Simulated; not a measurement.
**Run report: SiC, geometry relaxation**

- system: SiC (P6₃mc, 4 atoms in the cell)
- method: DFT, PBE, PAW with the program's default frozen-core files, scalar-relativistic, no spin polarisation

Its volume is 0.80 times that of the source entry. It belongs to a series of runs on one base structure; here: shape and atoms relaxed at 0.8 of the volume.

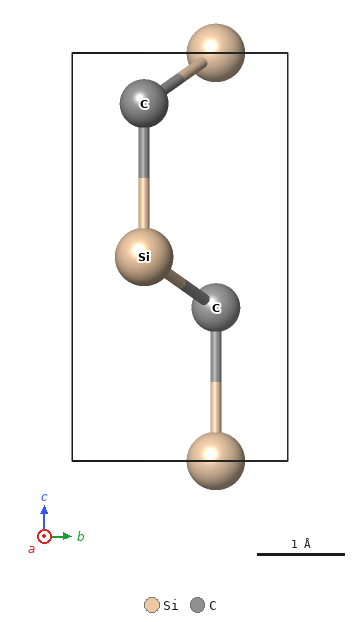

Fig. 1: The structure as given in the input (ball-and-stick view of the cell of the calculation, along the a axis).

**Key numbers**

| quantity | value |
| --- | --- |
| outcome | converged |
| space group (tolerance 0.01 Å) | P6₃mc (186) |
| electrons treated | 16 |
| free energy | −1772.7069 eV |
| Fermi energy | 13.525 eV |
| pressure | 73.08 GPa |
| final volume | 33.61 Å³ |
| largest force (length of the vector) at the end | 0.004 eV/Å |
| final cell | a = 2.873 Å, b = 2.873 Å, c = 4.702 Å, α = 90.00°, β = 90.00°, γ = 120.00° |
| hardware | 1 thread of Intel Xeon (Sapphire Rapids), 64 GiB of memory available, shared host |
| wall time | 9.7 s |
| peak memory | 0.39 GiB |

**Notes**

The cell is under a pressure of 73 GPa at this level, so it is not at its equilibrium volume.

**Input file**
```yaml
crystal:
  lattice:
    - [2.8702816048, 0.0, 0.0]
    - [-1.4351408024, 2.4857367858, 0.0]
    - [0.0, 0.0, 4.7105506218]
  atoms:
    - { symbol: Si, position: [0.3333333333, 0.6666666667, 8.21098e-05] }
    - { symbol: Si, position: [0.6666666667, 0.3333333333, 0.5000821098] }
    - { symbol: C, position: [0.3333333333, 0.6666666667, 0.3759178902] }
    - { symbol: C, position: [0.6666666667, 0.3333333333, 0.8759178902] }
kpoints:
  mp_grid: { grid: [13, 13, 7] }
scf:
  occupations: { method: fermi_dirac, width: 0.1 }
hamiltonian:
  xc: pbe
  pseudopotentials: { kind: paw }
output:
  forces: true
  stress: true
  write_density: true
  write_potential: true
  elf: true
  volumetric_format: npy
relax:
  f_tol: 0.005
  max_steps: 30
  cell: { stress_tol: 0.11, fix: [volume] }
```

Launched with:
```bash
dft run input.yaml --threads 1 --pin off --max-ram 3072MiB --backend cpu --events-out ev --progress --plain --runs-dir out
```

**The program's output**
```
Engine: dft, x86_64-unknown-linux-gnu
Pseudopotentials: kind: paw
Pseudopotential: Si, paw, valence charge 4, recommended cutoff 420 eV (normal), Si.paw
Pseudopotential: C, paw, valence charge 4, recommended cutoff 420 eV (normal), C.paw
Functional definition: PBE
  parameter kappa = 0.804
  parameter beta = 0.06672455060314922
  exchange = pbe_x(kappa = kappa, mu = beta*pi^2/3)
  correlation = pbe_c(beta = beta)
Crystal: 4 atoms, lattice volume = 33.609 Å³
Basis set: ecut = 420 eV, 663 PW (Γ), exchange–correlation on 40×40×64 points (8 copies of the dense FFT grid, shifted against one another)
Bands: 12, of which v1, the nominal top of the filled ones, is band 8 counted from 1 (7 counted from 0)
Symmetry: 12 space group operations
Space group: P63mc (ITA 186), of the structure as read, at distance tolerance 3.2e-5 Å
k-points: 84 of 1183 (time reversal used)
Non-local potential: Si, projectors of the file, l = 0: 2, l = 1: 2, l = 2: 2
Non-local potential: C, projectors of the file, l = 0: 2, l = 1: 2, l = 2: 1
PAW form: soft (Blöchl's): semilocal exchange-correlation on the pseudo side does not see the compensation charge
PAW one-centre angular grid: Si, 110 points (default); XC on 64 Gauss nodes
PAW one-centre angular grid: C, 110 points (default); XC on 64 Gauss nodes
Initial density: superposition of atomic densities (neutral atoms: chi_scale 0, normalization atom), corrected by the library's trained network
Initial wavefunctions: pseudopotential atomic-orbital guess
Functional: x = pbe(κ = 0.804, μ = 0.2195149727645171), c = pbe(β = 0.06672455060314922)
SCF iter   1: F=—  HF=-1772.706270 eV  |F-HF|=—  |Δ(HF+E_count)|=         —  Δρ=2.79e-3  dr2=1.35e-3  ethr=1.77e-3  ⟨swp⟩=5.0  Hψ=6580  notcnv=0
preconditioner: auto → none  [insulator: Δε(μ)=1.994 eV  Ē_g=13.431 eV  σ=0.100 eV  W_gap=1.00  n_scr=2 (ndim 8)  ℏωp=25.6 eV  f_vac=0.000  D(μ)=0.00/eV (n_scr^D=0)  ε∞_Penn≈4.6]
SCF iter   2: F=—  HF=-1772.706222 eV  |F-HF|=—  |Δ(HF+E_count)|=   4.82e-5  Δρ=1.14e-3  dr2=1.59e-4  ethr=8.42e-6  ⟨swp⟩=2.3  Hψ=2238  notcnv=0
SCF iter   3: F=—  HF=-1772.706258 eV  |F-HF|=—  |Δ(HF+E_count)|=   3.54e-5  Δρ=3.01e-4  dr2=1.74e-5  ethr=9.95e-7  ⟨swp⟩=2.2  Hψ=1631  notcnv=0
SCF iter   4: F=—  HF=-1772.706466 eV  |F-HF|=—  |Δ(HF+E_count)|=   2.09e-4  Δρ=7.27e-5  dr2=5.66e-7  ethr=1.09e-7  ⟨swp⟩=2.0  Hψ=1653  notcnv=0
iter 5 did not close the SCF: its close was put off for the readings that it lacked (scf_convergence_deferred on its scf_iter line)
SCF iter   5: F=-1772.706467 eV  HF=-1772.706467 eV  |F-HF|=1.19e-8  |Δ(HF+E_count)|=   8.56e-7  Δρ=7.72e-6  dr2=8.64e-9  ethr=3.54e-9  ⟨swp⟩=2.2  Hψ=1670  notcnv=0
SCF iter   6: F=-1772.706467 eV  HF=-1772.706467 eV  |F-HF|=4.19e-10  |Δ(HF+E_count)|=   1.34e-8  Δρ=1.60e-6  dr2=3.47e-10  ethr=5.40e-11  ⟨swp⟩=5.4  Hψ=5560  notcnv=0
SCF 1 converged in 6 iterations: F = -1772.706467 eV  dr2 = 3.47e-10
  greatest PAW one-centre occupation: 0.679 electrons in one spin orbital (limit 2), on the C atom at site 3 (counted from 0), in its partial waves of l = 0
relax step   1: F+E_penalty+E_count = -1772.70646725 eV  Δ(F+E_penalty+E_count) = +0.000e0 eV  max|allowed force component| = 4.100e-2 eV/Å  Δτ_max = 0.0000 Å  P = +73.105 GPa  Ω = 33.609 Å³  fix = [volume]  reactions: volume +73.105 GPa  (6 SCF iters, dr2 threshold 1.00e-7 eV, accepted)
Initial density: handed on by an earlier stage of this run
Initial wavefunctions: those handed on with the density
iter 1 solved again at ethr=1.23e-7 eV; its pass at ethr=3.10e-3 eV (dr2=1.97e-5 eV) is discarded
SCF iter   1: F=—  HF=-1772.706609 eV  |F-HF|=—  |Δ(HF+E_count)|=         —  Δρ=3.43e-4  dr2=2.70e-5  ethr=1.23e-7  ⟨swp⟩=2.0  Hψ=6741  notcnv=0
preconditioner: auto → none  [insulator: Δε(μ)=2.005 eV  Ē_g=13.436 eV  σ=0.100 eV  W_gap=1.00  n_scr=2 (ndim 8)  ℏωp=25.6 eV  f_vac=0.000  D(μ)=0.00/eV (n_scr^D=0)  ε∞_Penn≈4.6]
SCF iter   2: F=—  HF=-1772.706805 eV  |F-HF|=—  |Δ(HF+E_count)|=   1.96e-4  Δρ=1.35e-4  dr2=3.22e-6  ethr=1.23e-7  ⟨swp⟩=2.2  Hψ=1689  notcnv=0
SCF iter   3: F=-1772.706804 eV  HF=-1772.706804 eV  |F-HF|=1.41e-8  |Δ(HF+E_count)|=   8.32e-7  Δρ=1.93e-5  dr2=3.76e-8  ethr=2.50e-9  ⟨swp⟩=9.2  Hψ=6514  notcnv=0
SCF 2 converged in 3 iterations: F = -1772.706804 eV  dr2 = 3.76e-8
relax step   2: F+E_penalty+E_count = -1772.70680397 eV  Δ(F+E_penalty+E_count) = -3.367e-4 eV  max|allowed force component| = 1.688e-2 eV/Å  Δτ_max = 0.0005 Å  P = +73.088 GPa  Ω = 33.609 Å³  energy of the carried Pulay correction = +2.139e-17 eV  fix = [volume]  reactions: volume +73.088 GPa  (3 SCF iters, dr2 threshold 4.00e-7 eV, accepted)
iter 1 solved again at ethr=2.78e-8 eV; its pass at ethr=3.10e-3 eV (dr2=4.44e-6 eV) is discarded
SCF iter   1: F=—  HF=-1772.706635 eV  |F-HF|=—  |Δ(HF+E_count)|=         —  Δρ=1.66e-4  dr2=5.95e-6  ethr=2.78e-8  ⟨swp⟩=2.0  Hψ=6729  notcnv=0
preconditioner: auto → none  [insulator: Δε(μ)=2.012 eV  Ē_g=13.436 eV  σ=0.100 eV  W_gap=1.00  n_scr=2 (ndim 8)  ℏωp=25.6 eV  f_vac=0.000  D(μ)=0.00/eV (n_scr^D=0)  ε∞_Penn≈4.6]
SCF iter   2: F=—  HF=-1772.706838 eV  |F-HF|=—  |Δ(HF+E_count)|=   2.04e-4  Δρ=6.52e-5  dr2=6.70e-7  ethr=2.78e-8  ⟨swp⟩=2.6  Hψ=1673  notcnv=0
SCF iter   3: F=-1772.706838 eV  HF=-1772.706838 eV  |F-HF|=5.50e-9  |Δ(HF+E_count)|=   1.36e-7  Δρ=1.04e-5  dr2=9.83e-9  ethr=2.50e-9  ⟨swp⟩=8.3  Hψ=6036  notcnv=0
SCF 3 converged in 3 iterations: F = -1772.706838 eV  dr2 = 9.83e-9
relax step   3: F+E_penalty+E_count = -1772.70683816 eV  Δ(F+E_penalty+E_count) = -3.418e-5 eV  max|allowed force component| = 3.500e-3 eV/Å  Δτ_max = 0.0001 Å  P = +73.082 GPa  Ω = 33.609 Å³  fix = [volume]  reactions: volume +73.082 GPa  (3 SCF iters, dr2 threshold 4.00e-7 eV, accepted)
Initial wavefunctions: pseudopotential atomic-orbital guess (no wavefunctions were taken with the density)
iter 1 solved again at ethr=2.88e-8 eV; its pass at ethr=3.10e-3 eV (dr2=4.60e-6 eV) is discarded
SCF iter   1: F=—  HF=-1772.706655 eV  |F-HF|=—  |Δ(HF+E_count)|=         —  Δρ=1.77e-5  dr2=2.10e-8  ethr=2.88e-8  ⟨swp⟩=3.5  Hψ=9846  notcnv=0
preconditioner: auto → none  [insulator: Δε(μ)=2.013 eV  Ē_g=13.436 eV  σ=0.100 eV  W_gap=1.00  n_scr=2 (ndim 8)  ℏωp=25.6 eV  f_vac=0.000  D(μ)=0.00/eV (n_scr^D=0)  ε∞_Penn≈4.6]
SCF iter   2: F=—  HF=-1772.706862 eV  |F-HF|=—  |Δ(HF+E_count)|=   2.07e-4  Δρ=9.24e-6  dr2=7.57e-9  ethr=1.31e-10  ⟨swp⟩=3.3  Hψ=2001  notcnv=0
SCF iter   3: F=—  HF=-1772.706862 eV  |F-HF|=—  |Δ(HF+E_count)|=   4.39e-9  Δρ=4.14e-6  dr2=1.27e-9  ethr=4.73e-11  ⟨swp⟩=2.1  Hψ=1685  notcnv=0
SCF iter   4: F=-1772.706862 eV  HF=-1772.706862 eV  |F-HF|=6.66e-11  |Δ(HF+E_count)|=   1.52e-9  Δρ=7.01e-7  dr2=1.25e-10  ethr=1.21e-12  ⟨swp⟩=4.6  Hψ=5222  notcnv=0
SCF 4 converged in 4 iterations: F = -1772.706862 eV  dr2 = 1.25e-10
relax step   4: F+E_penalty+E_count = -1772.70686199 eV  Δ(F+E_penalty+E_count) = -2.384e-5 eV  max|allowed force component| = 3.541e-3 eV/Å  Δτ_max = 0.0000 Å  P = +73.082 GPa  Ω = 33.609 Å³  fix = [volume]  reactions: volume +73.082 GPa  stress off target by 2.27e-2 GPa on what of the cell is left free  SCF on the basis re-selected at this cell (its energy is not comparable with the rows above)  (4 SCF iters)
```

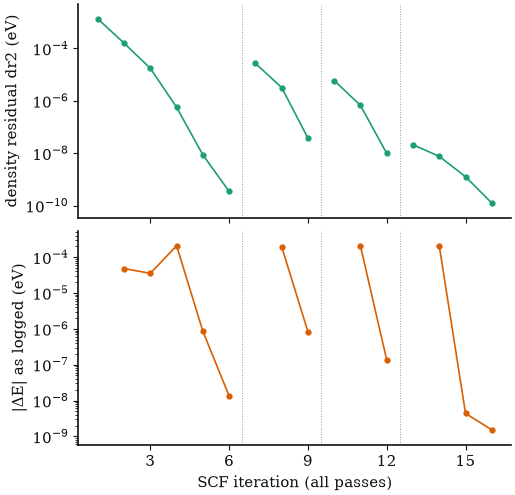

Fig. 2: Convergence of the self-consistent field: density residual dr2 and size of the energy change against the SCF iteration. The dotted lines part the SCF passes of the relaxation: geometry steps, rejected trials and re-solves on a re-selected basis. The passes take 6, 3, 3 and 4 iterations.

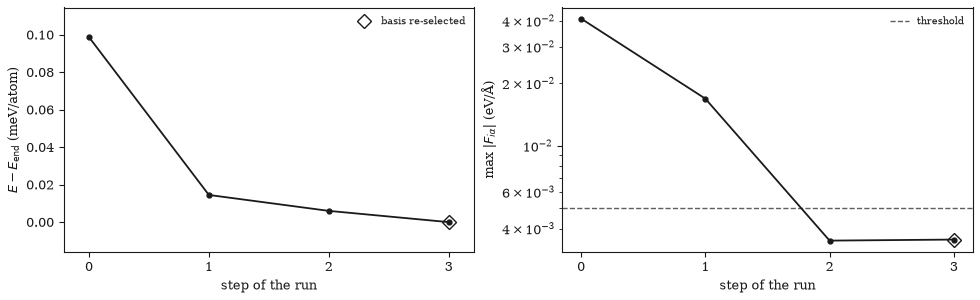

Fig. 3: Progress of the relaxation, step by step (the first geometry is step 0 here and step 1 in the log). Over 2 geometry steps the energy falls by 0.1 meV per atom. Largest force component: 0.041 eV/Å at the start, 0.0035 eV/Å at the end. Pressure: 73.10 GPa at the start and 73.08 GPa at the end. No atom moves by more than 0.005 Å relative to the cell. The space group stays P6_3mc (No. 186). A last SCF at the same geometry on a re-selected plane-wave basis shifts the energy by next to nothing (0.0 meV per atom). (Atoms are counted from 1 in the order of the input.)

```
basis re-selected at this cell: Δ(F+E_penalty+E_count) = -2.384e-5 eV, ΔP = -0.000 GPa vs the last step (what re-selecting the basis moved, of the pressure what is left beyond the Pulay correction that the steps carried, after the strain that the cell walked since its last selection, with what the two solves' SCF thresholds leave and, on support functions, any second-order correction that the steps lacked; it is no measure of the basis error at this ecutwfc). This SCF's stress stands 2.27e-2 GPa from its target on what of the cell is left free (relax.cell.stress_tol is 1.10e-1 GPa) and its largest allowed force component is 3.54e-3 eV/Å (relax.f_tol is 5.00e-3 eV/Å): within both
SCF converged after 4 iterations
Free energy (F): -1772.706862 eV
Harris-Foulkes:  -1772.706862 eV  (|F-HF|=6.66e-11)
Internal energy: -1772.706860 eV  (E = F + TS)
E sigma→0 (E₀):  -1772.706861 eV
Entropy (-TS):   -0.000002 eV (-0.000 meV/atom)
Fermi energy:    13.525488 eV
--- Per-component energies (eV) ---
  E_band       = 93.703384
  E_kinetic    = 296.449300
  E_local      = -185.789974  (includes V_loc(G=0)·N_el)
  E_nonlocal   = 110.402739
  E_hartree    = 61.255727
  E_xc         = -219.122177
  E_vxc        = -229.229325  (∫ρ·V_xc dr)
  E_paw        = -1226.320977  (= ΣΔE_a)
  E_vpaw       = -20.640689  (= ΣTr[D̂ρ^β])
  E_aug_tail   = 0.000028  (compensation charges beyond the density's cutoff)
  E_ewald      = -609.581526
  E_smearing   = -0.000002  (= −TS)
  E_closure    = 0.000000  (closes the sum)
  Σ components = -1772.706862   (vs F -1772.706862, Δ=0.00e0)
--- Forces (eV/Å), atoms counted from 1 ---
  atom   1  Si     0.00000000    -0.00000000     0.00354055
  atom   2  Si    -0.00000000     0.00000000     0.00354055
  atom   3  C     -0.00000000     0.00000000    -0.00354051
  atom   4  C     -0.00000000    -0.00000000    -0.00354051
  max |Σ_I F_I| component: 7.06e-8 eV/Å
--- Stress (GPa, compression-positive) ---
       73.093088      -0.000000       0.000000
       -0.000000      73.093088      -0.000000
        0.000000      -0.000000      73.058989
  P = ⅓ Tr σ = 73.0817 GPa (730.817 kbar)
--- Band table (eV; the first three rows and the last of 84) ---
  k-point 0: bands = ["-4.8436", "-0.4084", "2.5098", "11.0613", "11.0613", "12.3903", "12.4709", "12.4709", "19.0912", "20.4661", "20.4661", "20.8570"]
  k-point 1: bands = ["-4.7261", "-1.0062", "3.2900", "11.1224", "11.1224", "11.8185", "12.3918", "12.3918", "19.1852", "20.4536", "20.4536", "21.1149"]
  k-point 2: bands = ["-4.3756", "-2.0412", "4.8622", "10.3991", "11.2981", "11.2981", "12.1754", "12.1754", "19.4623", "20.5158", "20.5158", "21.0751"]
  k-point 83: bands = ["0.7622", "1.0172", "3.9955", "4.2182", "5.6092", "6.2853", "10.3915", "10.6606", "17.9063", "18.5498", "19.1145", "19.8917"]
--- Relaxed structure (3 steps of the walk, 3 accepted, 1 SCFs on fresh bases) ---
  F+E_penalty+E_count = -1772.70686199 eV   max|allowed force component| = 3.541e-3 eV/Å   (the final SCF, on the basis selected at the relaxed cell)
  cell:  # Å, volume = 33.6087 Å³
    - [2.872937306914991, -4.909494962873672e-20, 4.9094949628732924e-20]
    - [-1.4364686534574955, 2.4880366912684333, -2.4547474814372742e-20]
    - [8.057197074768485e-20, -1.1900837350666835e-32, 4.7018459158574695]
  atoms:
    - { symbol: Si, position: [0.33333333333333337, 0.6666666666666667, -4.929753426963865e-5] }
    - { symbol: Si, position: [0.6666666666666667, 0.33333333333333337, 0.49995070246573037] }
    - { symbol: C, position: [0.33333333333333337, 0.6666666666666667, 0.3760492975342697] }
    - { symbol: C, position: [0.6666666666666667, 0.33333333333333337, 0.8760492975342697] }
```

**File v_z.tsv**
```
# z_ang	v_es[eV]	v_tot[eV]
# format = dft-planar-average/11
# xc	pbe
# density_cutoff_ev	1680
# datasets	Si=:simpson_from_first_knot:soft	C=:simpson_from_first_knot:soft
# lattice	2.872937307	-0.000000000	0.000000000
# lattice	-1.436468653	2.488036691	-0.000000000
# lattice	0.000000000	-0.000000000	4.701845916
# sites	4
# site	14	-0.000000000	1.658691128	-0.000231789
# site	14	1.436468653	0.829345564	2.350691169
# site	6	-0.000000000	1.658691128	1.768125854
# site	6	1.436468653	0.829345564	4.119048812
0.000000	-4.286116e0	-1.828071e1
0.146933	-2.509348e0	-1.561768e1
0.293865	-1.833131e-1	-1.218223e1
0.440798	2.862834e0	-8.018967e0
0.587731	6.262229e0	-3.932299e0
0.734663	9.310009e0	-7.122864e-1
0.881596	1.117693e1	1.050370e0
1.028529	1.173143e1	1.311638e0
1.175461	1.082223e1	-1.648950e-1
1.322394	8.194687e0	-3.565852e0
1.469327	4.539061e0	-7.998338e0
1.616260	4.802024e-1	-1.272646e1
1.763192	-3.250381e0	-1.704785e1
1.910125	-5.607366e0	-1.997192e1
2.057058	-6.324657e0	-2.097490e1
2.203990	-5.717354e0	-2.024022e1
2.350923	-4.286116e0	-1.828071e1
2.497856	-2.509348e0	-1.561768e1
2.644788	-1.833131e-1	-1.218223e1
2.791721	2.862834e0	-8.018967e0
2.938654	6.262229e0	-3.932299e0
3.085586	9.310009e0	-7.122864e-1
3.232519	1.117693e1	1.050370e0
3.379452	1.173143e1	1.311638e0
3.526384	1.082223e1	-1.648950e-1
3.673317	8.194687e0	-3.565852e0
3.820250	4.539061e0	-7.998338e0
3.967182	4.802024e-1	-1.272646e1
4.114115	-3.250381e0	-1.704785e1
4.261048	-5.607366e0	-1.997192e1
4.407981	-6.324657e0	-2.097490e1
4.554913	-5.717354e0	-2.024022e1
```

**Trajectory as extended XYZ (Å, eV, eV/Å), 4 frames, from step=1 to step=4**
```
4
Lattice="2.8703 0.0000 0.0000 -1.4351 2.4857 0.0000 0.0000 0.0000 4.7106" Properties=species:S:1:pos:R:3:forces:R:3 step=1 energy=-1772.70647 pressure_GPa=73.10
Si    0.0000    1.6572    0.0004    0.0000   0.0000   0.0410
Si    1.4351    0.8286    2.3557    0.0000   0.0000   0.0410
C     0.0000    1.6572    1.7708    0.0000   0.0000  -0.0410
C     1.4351    0.8286    4.1261    0.0000   0.0000  -0.0410
4
Lattice="2.8722 0.0000 0.0000 -1.4361 2.4874 0.0000 0.0000 0.0000 4.7044" Properties=species:S:1:pos:R:3:forces:R:3 step=2 energy=-1772.70680 pressure_GPa=73.09
Si    0.0000    1.6582   -0.0001    0.0000   0.0000   0.0169
Si    1.4361    0.8291    2.3521    0.0000   0.0000   0.0169
C     0.0000    1.6582    1.7689    0.0000   0.0000  -0.0169
C     1.4361    0.8291    4.1211    0.0000   0.0000  -0.0169
4
Lattice="2.8729 0.0000 0.0000 -1.4365 2.4880 0.0000 0.0000 0.0000 4.7018" Properties=species:S:1:pos:R:3:forces:R:3 step=3 energy=-1772.70684 pressure_GPa=73.08
Si    0.0000    1.6587   -0.0002    0.0000   0.0000   0.0035
Si    1.4365    0.8293    2.3507    0.0000   0.0000   0.0035
C     0.0000    1.6587    1.7681    0.0000   0.0000  -0.0035
C     1.4365    0.8293    4.1190    0.0000   0.0000  -0.0035
4
Lattice="2.8729 0.0000 0.0000 -1.4365 2.4880 0.0000 0.0000 0.0000 4.7018" Properties=species:S:1:pos:R:3:forces:R:3 step=4 energy=-1772.70686 pressure_GPa=73.08
Si    0.0000    1.6587   -0.0002    0.0000   0.0000   0.0035
Si    1.4365    0.8293    2.3507    0.0000   0.0000   0.0035
C     0.0000    1.6587    1.7681    0.0000   0.0000  -0.0035
C     1.4365    0.8293    4.1190    0.0000   0.0000  -0.0035
```

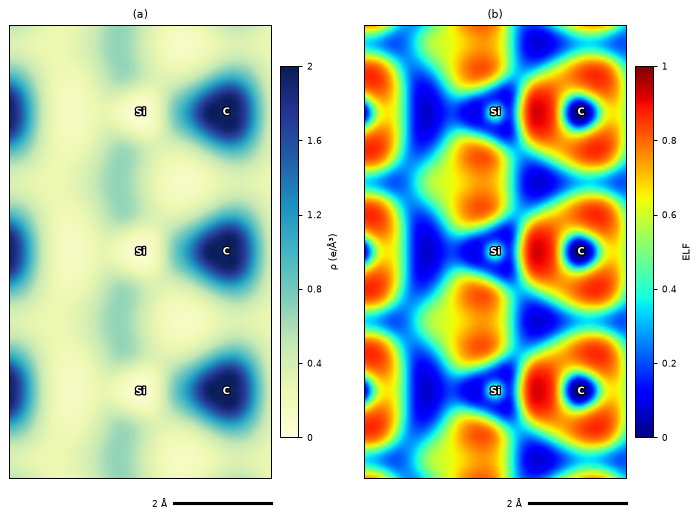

Fig. 4: (a) valence charge density (pseudo); (b) ELF on the (11̄0) plane of the conventional cell. Atoms in the plane: Si and C. Away from the nuclei the density in this plane falls to 0.13 e/Å³ at its lowest. In a PAW calculation such maps are meaningful between the atoms, not at the nuclei.
